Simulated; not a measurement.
**Ta3Se6 sheet: levels of theory**

Aim: for Ta3Se6 sheet, compare levels of theory; the runs are relaxing the atoms and single point.

Computed with an electronic-structure code (DFT PBE+D3(BJ), scalar-relativistic, plane waves, PAW, and further levels as typed in the inputs, unless a step's input says otherwise).

## Step 1: Starting point

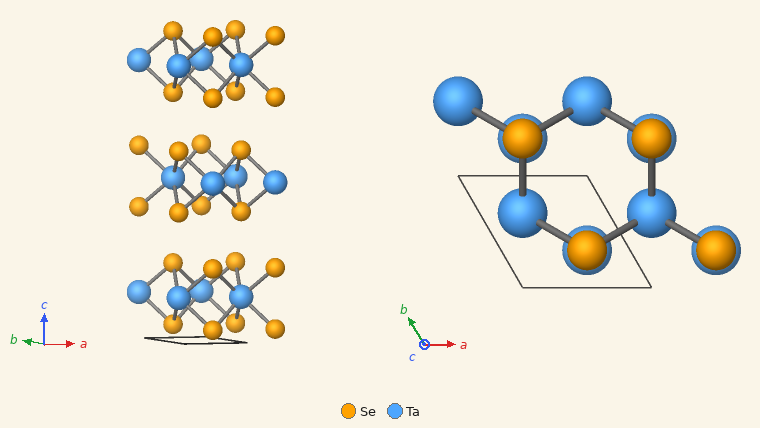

Start, viewed from the side (left, normal up) and from above (right); selenium orange, tantalum blue. 2×2×1 cells are drawn.

As a file:

```
CELL_PARAMETERS angstrom
3.43600 0.00000 0.00000
-1.71800 2.97566 0.00000
0.00000 0.00000 34.06000
ATOMIC_POSITIONS crystal
Se 0.66667 0.33333 0.26424
Ta 0.33333 0.66667 0.31356
Se 0.66667 0.33333 0.36289
Se 0.33333 0.66667 0.45068
Ta 0.66667 0.33333 0.50000
Se 0.33333 0.66667 0.54932
Se 0.66667 0.33333 0.63711
Ta 0.33333 0.66667 0.68644
Se 0.66667 0.33333 0.73576
```

## Step 2: Relaxing the atoms: Ta3Se6 sheet, no spin

The input, input.yaml:

```yaml
crystal:
  lattice:
    - [3.436, 0.0, 0.0]
    - [-1.718, 2.9756632874, 0.0]
    - [0.0, 0.0, 34.06]
  atoms:
    - { symbol: Se, position: [0.6666666667, 0.3333333333, 0.2642395772] }
    - { symbol: Ta, position: [0.3333333333, 0.6666666667, 0.3135642983] }
    - { symbol: Se, position: [0.6666666667, 0.3333333333, 0.3628890194] }
    - { symbol: Se, position: [0.3333333333, 0.6666666667, 0.4506752789] }
    - { symbol: Ta, position: [0.6666666667, 0.3333333333, 0.5] }
    - { symbol: Se, position: [0.3333333333, 0.6666666667, 0.5493247211] }
    - { symbol: Se, position: [0.6666666667, 0.3333333333, 0.6371109806] }
    - { symbol: Ta, position: [0.3333333333, 0.6666666667, 0.6864357017] }
    - { symbol: Se, position: [0.6666666667, 0.3333333333, 0.7357604228] }
  periodic: [true, true, false]
scf:
  occupations: { method: gaussian, width: 0.05 }
  n_extra_bands: 6
output:
  forces: true
  stress: false
  write_density: true
  write_potential: true
  elf: true
  volumetric_format: npy
kpoints:
  mp_grid: { grid: [16, 16, 1] }
hamiltonian:
  xc: pbe
  dispersion: d3bj
relax:
  f_tol: 0.01
  max_steps: 100
```

Launch:

```
$ dft run input.yaml --threads 8 --pin off --max-ram 24576MiB --backend cpu --events-out ev --progress --plain --runs-dir out
```

Standard output (excerpt; [...] marks lines left out):

```text
Warning: crystal.periodic: the lattice vector that does not repeat stood 0.000° off the slab's normal, 34.060 Å along it as the deck builds it. The run solves the slab on a vector along the normal, 55.920 Å long, with every atom where it was (on the deck's vector they left 18.00 Å outside [...]
Warning: RAYON_NUM_THREADS=8 ignored (pool sized by the plan → 8); use --threads N
[...]
scf.n_extra_bands = 6 over 68 filled bands (N_el = 135.0): the run solves 74 bands
[...]
Pseudopotentials: kind: paw
Pseudopotential: Se, paw, valence charge 16, recommended cutoff 420 eV (normal), Se.paw
Pseudopotential: Ta, paw, valence charge 13, recommended cutoff 420 eV (normal), Ta.paw
Functional definition: PBE
[...]
Crystal: 9 atoms, lattice volume = 571.747 Å³
Basis set: ecut = 420 eV, 11131 PW (Γ), exchange–correlation on 48×48×750 points (8 copies of the dense FFT grid, shifted against one another)
Bands: 74, of which v1, the nominal top of the filled ones, is band 68 counted from 1 (67 counted from 0)
Symmetry: 12 space group operations
Space group: P-6m2 (ITA 187), of the structure as read, at distance tolerance 8.3e-5 Å
k-points: 30 of 256 (time reversal used)
[...]
SCF iter   1: F=—  HF=-62622.087893 eV  |F-HF|=—  |Δ(HF+E_count)|=         —  Δρ=3.14e-3  dr2=8.92e-1  ethr=1.77e-3  ⟨swp⟩=10.1  Hψ=11111  notcnv=0  defer=14
[...]
relax step   1: F+E_penalty+E_count = -62622.08558735 eV  Δ(F+E_penalty+E_count) = +0.000e0 eV  max|allowed force component| = 1.339e-1 eV/Å  Δτ_max = 0.0000 Å  (7 SCF iters, dr2 threshold 2.50e-6 eV, accepted)
[...]
WARN: The input density's exchange-correlation potential varies sharply where the density is thin. Do not read a vacuum level from v_tot or v_xc, or from such a field of the output density. On a cell that repeats whose density bears no net charge and no dipole along the vacuum's axis use [...]
SCF converged after 7 iterations
Free energy (F): -62622.086765 eV
[...]
E sigma→0 (E₀):  -62622.081344 eV
Entropy (-TS):   -0.010842 eV (-1.205 meV/atom)
Fermi energy:    -5.414076 eV
[...]
--- Forces (eV/Å), atoms counted from 1 ---
  atom   1  Se    -0.00000000     0.00000000    -0.00130304
  atom   2  Ta    -0.00000000     0.00000000    -0.00175593
  atom   3  Se    -0.00000000     0.00000000     0.00110465
  atom   4  Se    -0.00000000     0.00000000    -0.00368466
  atom   5  Ta    -0.00000000     0.00000000     0.00000000
  atom   6  Se    -0.00000000     0.00000000     0.00368466
  atom   7  Se    -0.00000000     0.00000000    -0.00110465
  atom   8  Ta    -0.00000000     0.00000000     0.00175593
[...]
--- Band table (eV; the first three rows and the last of 30) ---
[...]
  the weakly bound empty levels are not read free of the cell's end (no_gap_told)
--- Relaxed structure (3 steps of the walk, 2 accepted, 0 SCFs on fresh bases) ---
  F+E_penalty+E_count = -62622.08676474 eV   max|allowed force component| = 3.685e-3 eV/Å
  cell:  # Å, volume = 571.7473 Å³
    - [3.4359999999980766, 0.0, 0.0]
    - [-1.7179999999990383, 2.9756632874016655, 0.0]
    - [0.0, 0.0, 55.920000002272005]
  atoms:
    - { symbol: Se, position: [0.6666666666666669, 0.3333333333333334, 0.16093676730332585] }
    - { symbol: Ta, position: [0.33333333333333337, 0.6666666666666667, 0.191078491439142] }
    - { symbol: Se, position: [0.6666666666666669, 0.3333333333333334, 0.22098326651680184] }
    - { symbol: Se, position: [0.33333333333333337, 0.6666666666666667, 0.27457508952791204] }
    - { symbol: Ta, position: [0.6666666666666669, 0.3333333333333334, 0.30454220313498] }
    - { symbol: Se, position: [0.33333333333333337, 0.6666666666666667, 0.3345093167420478] }
    - { symbol: Se, position: [0.6666666666666669, 0.3333333333333334, 0.3881011397531581] }
    - { symbol: Ta, position: [0.33333333333333337, 0.6666666666666667, 0.4180059148308179] }
    - { symbol: Se, position: [0.6666666666666669, 0.3333333333333334, 0.44814763896663395] }
```

Run time: 1.8 min. Hardware: 8 threads of Arm Neoverse N1, shared host; peak memory 2.7 GiB.

Step by step:

| step | E - E(step 1) (eV/cell) | largest force component (eV/Å) |
| --- | --- | --- |
| 1 | 0.0000 | 0.1339 |
| 2 | 0.0014 | 0.1360 |
| 3 | -0.0012 | 0.0037 |

Step 1 is the start. Step 2 was tried and not accepted.

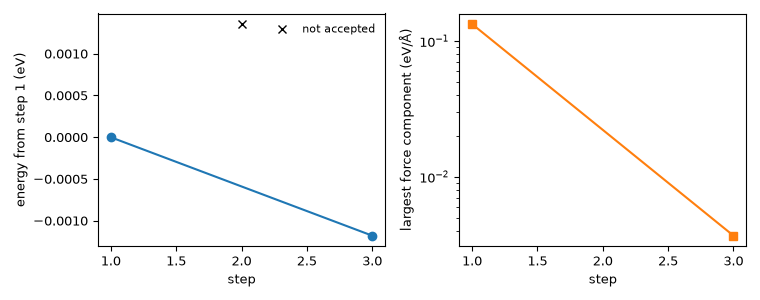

Energy and largest force along the relaxation.

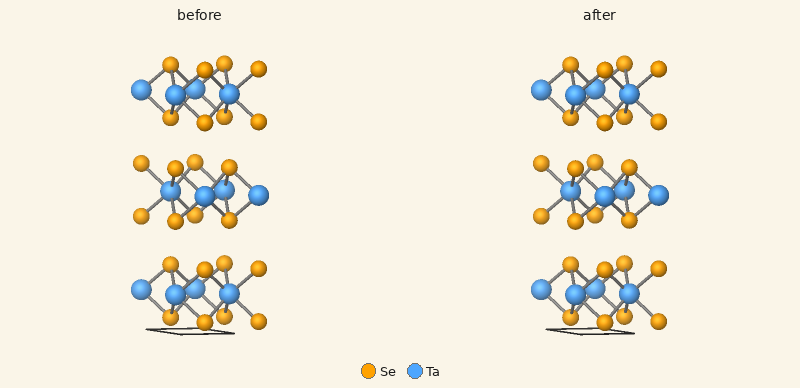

The structure before (left) and after (right) the relaxation, drawn at the same scale. The change is too small to see at this scale.

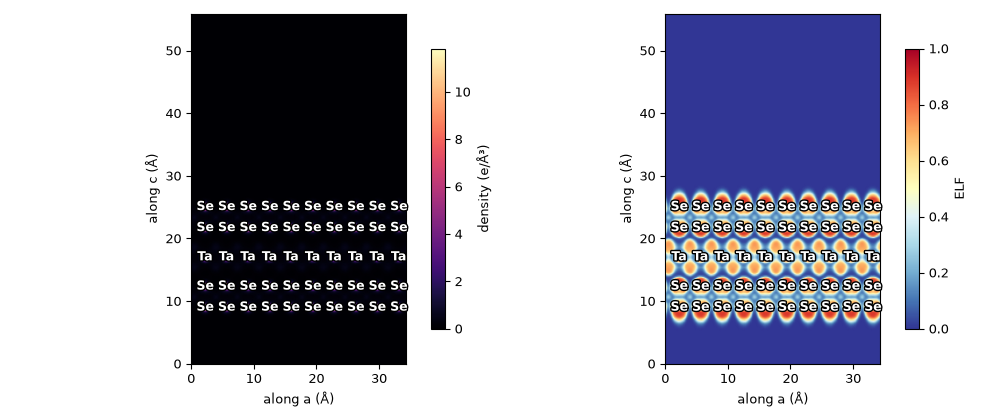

Density (left) and ELF (right) in a lattice plane of the grid's cell (edges 3.44 and 55.92 Å, at 0.333 of the third edge), which holds Se and Ta. Only atoms in the plane are labelled; the density scale stops at 11.83 e/Å³. Both are smooth fields of the valence electrons: close to the nuclei they are not physical.

Maxima of ELF outside the ion cores: 0.89 beside Se, off the lines to its neighbours, 0.9 Å from Se; 0.80 on the Se–Ta line, 0.9 Å from Se.

## Step 3: Single point: LDA

It takes the final geometry of step 2.

The input, input.yaml:

```yaml
crystal:
  lattice:
    - [3.436, 0.0, 0.0]
    - [-1.718, 2.9756632874, 0.0]
    - [0.0, 0.0, 55.9200000023]
  atoms:
    - { symbol: Se, position: [0.6666666667, 0.3333333333, 0.1609367673] }
    - { symbol: Ta, position: [0.3333333333, 0.6666666667, 0.1910784914] }
    - { symbol: Se, position: [0.6666666667, 0.3333333333, 0.2209832665] }
    - { symbol: Se, position: [0.3333333333, 0.6666666667, 0.2745750895] }
    - { symbol: Ta, position: [0.6666666667, 0.3333333333, 0.3045422031] }
    - { symbol: Se, position: [0.3333333333, 0.6666666667, 0.3345093167] }
    - { symbol: Se, position: [0.6666666667, 0.3333333333, 0.3881011398] }
    - { symbol: Ta, position: [0.3333333333, 0.6666666667, 0.4180059148] }
    - { symbol: Se, position: [0.6666666667, 0.3333333333, 0.448147639] }
  periodic: [true, true, false]
scf:
  occupations: { method: gaussian, width: 0.05 }
  n_extra_bands: 8
output:
  eigenvalues: true
kpoints:
  mp_grid: { grid: [16, 16, 1] }
hamiltonian:
  xc: lda
```

Launch:

```
$ dft run input.yaml --threads 8 --pin off --max-ram 24576MiB --backend cpu --events-out ev --progress --plain --runs-dir out
```

Standard output (excerpt; [...] marks lines left out):

```text
Warning: RAYON_NUM_THREADS=8 ignored (pool sized by the plan → 8); use --threads N
scf.n_extra_bands = 8 over 68 filled bands (N_el = 135.0): the run solves 76 bands
[...]
[... 3 set-up lines as earlier in the session ...]
Functional definition: SPW92
[...]
Crystal: 9 atoms, lattice volume = 571.747 Å³
Basis set: ecut = 420 eV, 11131 PW (Γ)
Bands: 76, of which v1, the nominal top of the filled ones, is band 68 counted from 1 (67 counted from 0)
[... 2 set-up lines as earlier in the session ...]
k-points: 30 of 256 (time reversal used)
[...]
SCF iter   1: F=—  HF=-61354.661781 eV  |F-HF|=—  |Δ(HF+E_count)|=         —  Δρ=3.75e-3  dr2=8.42e-1  ethr=1.77e-3  ⟨swp⟩=10.2  Hψ=11264  notcnv=0  defer=21
[...]
SCF iter   8: F=-61354.655166 eV  HF=-61354.655166 eV  |F-HF|=6.80e-9  |Δ(HF+E_count)|=   8.74e-9  Δρ=1.62e-6  dr2=3.16e-8  ethr=7.41e-11  ⟨swp⟩=14.3  Hψ=9370  notcnv=0
[...]
SCF converged after 8 iterations
Free energy (F): -61354.655166 eV
[...]
E sigma→0 (E₀):  -61354.649557 eV
Entropy (-TS):   -0.011219 eV (-1.247 meV/atom)
Fermi energy:    -5.698947 eV
[...]
--- Band table (eV; the first three rows and the last of 30) ---
[...]
```

Run time: 29 s. Hardware: 8 threads of Arm Neoverse N1, shared host; peak memory 2.3 GiB.

## Step 4: Single point: PBE

It takes the final geometry of step 2.

input.yaml, as its differences from that of step 3:

```diff
@@ -24,2 +24,2 @@
 hamiltonian:
-  xc: lda
+  xc: pbe
```

Launch:

```
$ dft run input.yaml --threads 8 --pin off --max-ram 24576MiB --backend cpu --events-out ev --progress --plain --runs-dir out
```

Standard output (excerpt; [...] marks lines left out):

```text
Warning: RAYON_NUM_THREADS=8 ignored (pool sized by the plan → 8); use --threads N
scf.n_extra_bands = 8 over 68 filled bands (N_el = 135.0): the run solves 76 bands
[...]
[... 4 set-up lines as earlier in the session ...]
[...]
Crystal: 9 atoms, lattice volume = 571.747 Å³
Basis set: ecut = 420 eV, 11131 PW (Γ)
Bands: 76, of which v1, the nominal top of the filled ones, is band 68 counted from 1 (67 counted from 0)
[... 2 set-up lines as earlier in the session ...]
k-points: 30 of 256 (time reversal used)
[...]
SCF iter   1: F=—  HF=-62618.472265 eV  |F-HF|=—  |Δ(HF+E_count)|=         —  Δρ=3.16e-3  dr2=9.57e-1  ethr=1.77e-3  ⟨swp⟩=10.1  Hψ=11159  notcnv=0  defer=22
[...]
SCF iter   9: F=-62618.468445 eV  HF=-62618.468445 eV  |F-HF|=9.75e-10  |Δ(HF+E_count)|=   2.13e-8  Δρ=5.94e-7  dr2=4.70e-9  ethr=7.41e-11  ⟨swp⟩=2.3  Hψ=4275  notcnv=0
[...]
SCF converged after 9 iterations
Free energy (F): -62618.468445 eV
[...]
E sigma→0 (E₀):  -62618.463024 eV
Entropy (-TS):   -0.010842 eV (-1.205 meV/atom)
Fermi energy:    -5.414046 eV
[...]
--- Band table (eV; the first three rows and the last of 30) ---
[...]
```

It took 30 s on 8 threads of Arm Neoverse N1, shared host; peak memory 2.3 GiB.

## Step 5: Single point: r2SCAN

It takes the final geometry of step 2.

input.yaml, as its differences from that of step 4:

```diff
@@ -21,2 +21,6 @@
   eigenvalues: true
+  write_density: true
+  write_potential: true
+  elf: true
+  volumetric_format: npy
 kpoints:
@@ -24,2 +28,2 @@
 hamiltonian:
-  xc: pbe
+  xc: r2scan
```

Launch:

```
$ dft run input.yaml --threads 8 --pin off --max-ram 24576MiB --backend cpu --events-out ev --progress --plain --runs-dir out
```

Standard output (excerpt; [...] marks lines left out):

```text
Warning: RAYON_NUM_THREADS=8 ignored (pool sized by the plan → 8); use --threads N
scf.n_extra_bands = 8 over 68 filled bands (N_el = 135.0): the run solves 76 bands
[...]
[... 1 set-up line as earlier in the session ...]
Pseudopotential: Se, paw, valence charge 16, recommended cutoff 500 eV (meta_gga), Se.paw
Pseudopotential: Ta, paw, valence charge 13, recommended cutoff 500 eV (meta_gga), Ta.paw
Functional definition: r2SCAN
[...]
Crystal: 9 atoms, lattice volume = 571.747 Å³
Basis set: ecut = 500 eV, 14591 PW (Γ), exchange–correlation on 108×108×1728 points (64 copies of the dense FFT grid, shifted against one another)
Bands: 76, of which v1, the nominal top of the filled ones, is band 68 counted from 1 (67 counted from 0)
[... 2 set-up lines as earlier in the session ...]
k-points: 30 of 256 (time reversal used)
[...]
SCF iter   1: F=—  HF=-62709.846886 eV  |F-HF|=—  |Δ(HF+E_count)|=         —  Δρ=5.19e-3  dr2=1.18e0  dr2_τ=7.46e-2  ethr=1.77e-3  ⟨swp⟩=9.9  Hψ=11175  notcnv=0  defer=18
[...]
SCF iter   9: F=-62709.924754 eV  HF=-62709.924754 eV  |F-HF|=2.15e-9  |Δ(HF+E_count)|=   3.66e-8  Δρ=1.47e-6  dr2=1.73e-8  dr2_τ=5.78e-10  ethr=7.41e-11  ⟨swp⟩=14.5  Hψ=8453  notcnv=0
[...]
WARN: The output density's exchange-correlation potential varies sharply where the density is thin. Do not read a vacuum level from v_tot or v_xc, or from such a field of the output density. On a cell that repeats whose density bears no net charge and no dipole along the vacuum's axis use [...]
SCF converged after 9 iterations
Free energy (F): -62709.924754 eV
[...]
E sigma→0 (E₀):  -62709.919700 eV
Entropy (-TS):   -0.010107 eV (-1.123 meV/atom)
Fermi energy:    -5.563452 eV
[...]
--- Band table (eV; the first three rows and the last of 30) ---
[...]
```

It took 1.7 min on 8 threads of Arm Neoverse N1, shared host; peak memory 4.4 GiB.

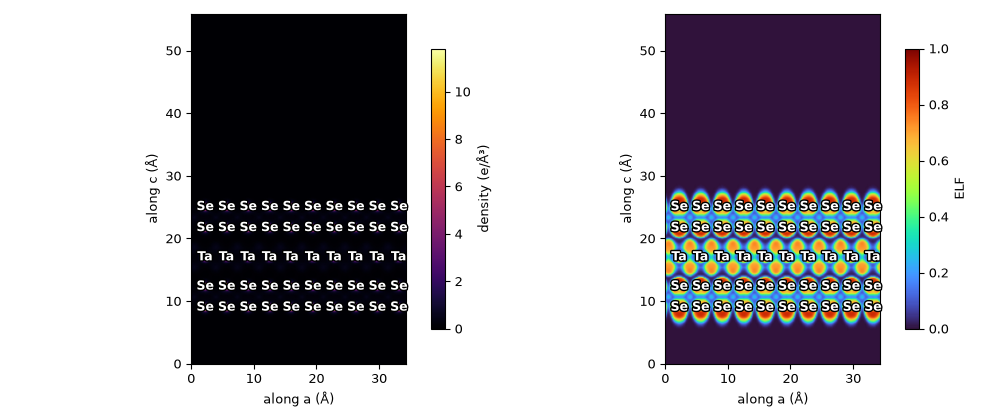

Density (left) and ELF (right) in a lattice plane of the grid's cell (edges 3.44 and 55.92 Å, at 0.333 of the third edge), which holds Se and Ta. Only atoms in the plane are labelled; the density scale stops at 11.82 e/Å³. Both are smooth fields of the valence electrons: close to the nuclei they are not physical.

Maxima of ELF outside the ion cores: 0.89 beside Se, off the lines to its neighbours, 0.9 Å from Se; 0.81 on the Se–Ta line, 0.9 Å from Se.

## Step 6: Results

```
step       level  energy (eV)  gap on the mesh (eV)     time
   2  PBE+D3(BJ)   -62622.081                  0.00  1.8 min
   3         LDA   -61354.650                  0.00     29 s
   4         PBE   -62618.463                  0.00     30 s
   5      r2SCAN   -62709.920                  0.00  1.7 min
```

Totals of different systems or levels have different zeros; only balanced differences at one level mean anything.

In words: All levels find no gap on the mesh. The runs treat Ta without spin-orbit coupling. Spin polarisation is off in the runs that give these values; a magnetic solution could lie lower.
